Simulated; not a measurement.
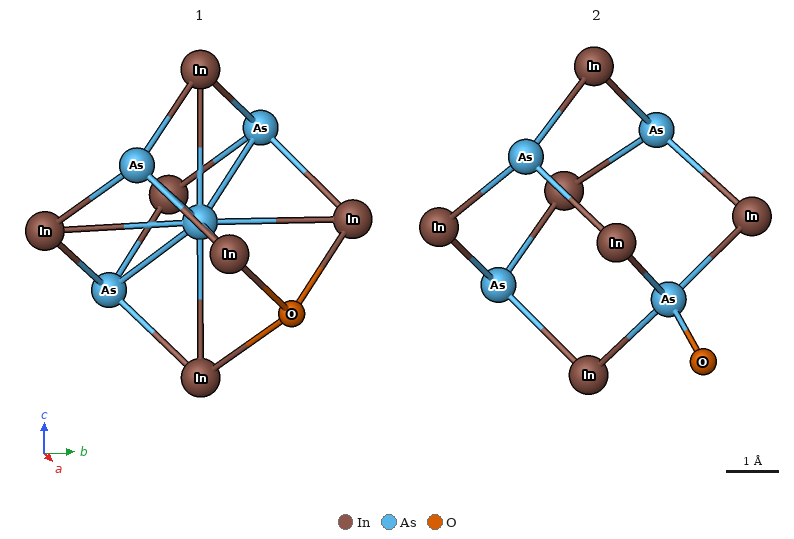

Two geometries of a defect cell of composition In32As32O (cell charge +1), drawn at one scale. One is the start of a relaxation, the other its converged end. Style: ball-and-stick. Shown: the atoms within 4.2 Å of the atom that moves most (axes of the cell of the calculation (origin shifted)), slightly off an axis.

Level of theory: DFT, PBEsol, PAW, plane waves. Set-up: plane-wave cutoff 420 eV; k-point mesh 1 × 1 × 1; mesh shifted by (0.25, 0.25, 0.25); collinear spin; atoms relaxed in a fixed cell; force threshold 0.03 eV/Å; at most 80 steps.

**Which geometry has the lower energy?**

Structure 2 is the relaxed one. The atoms of the start lie slightly off their symmetric places, so part of the fall in energy undoes that. The largest move is that of an As atom, 2.20 Å along [1 1 −1]. By element the largest moves are As 2.20 Å, O 1.38 Å, In 0.39 Å. The cell stays as it was. Some distances before and after: As–In 3.018 → 4.751 Å, As–In 3.059 → 4.766 Å, As–In 3.071 → 4.675 Å, As–As 2.628 → 4.101 Å. New bonds form, among them: As–O (2.67 → 1.76 Å). Bonds break, among them: As–In (3.02 → 4.75 Å), As–In (3.06 → 4.77 Å), As–In (3.07 → 4.68 Å). Bond angles that change, for instance: In–As–In 89.0° → 118.9°, In–As–In 88.8° → 113.4°, In–As–In 89.8° → 114.0°. Over 30 geometry steps the energy falls by 3.626 eV per cell of the calculation. Largest force component: 1.2 eV/Å at the start, 0.017 eV/Å at the end. The run took 44 s on 1 × NVIDIA GB200 with 8 threads of Arm Neoverse-V2, peak memory 2.4 GiB.

Limits of the set-up: the cell is charged, on a uniform background, and energies carry no finite-size correction.
